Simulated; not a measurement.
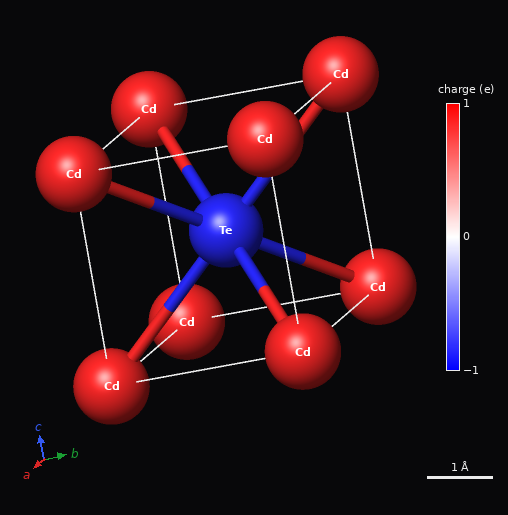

Shown here is a ball-and-stick view of the crystal, taken slightly off an axis. The wireframe shows the simulation cell. The atoms of this CdTe cell are coloured by their Bader charge.

Level of theory: DFT, PAW plane waves, HSE06, spin-orbit. Settings were cutoff 420 eV, the zone sampled with 3×3×3 points, Fermi-Dirac smearing of 0.018 eV, no moments seeded, so the run stays non-magnetic, spinor wavefunctions.

**Which element is the most positive, and which the most negative?**

Most positive: Cd; most negative: Te. Charges: about Cd +0.8 e; Te -0.8 e.

The picture shows a generated cell, made by putting these elements into a known structure type (the compound may or may not exist in this form); the geometry isn't optimised. It was the input of a calculation with the program.

At this level of theory the cell isn't at rest (stretched, at -4 GPa), so its distances can differ from those at equilibrium, the more so the softer the solid.

The run behind this (2 atoms in its input) took 49 s on 2 threads (processor not recorded). The program was a development build.
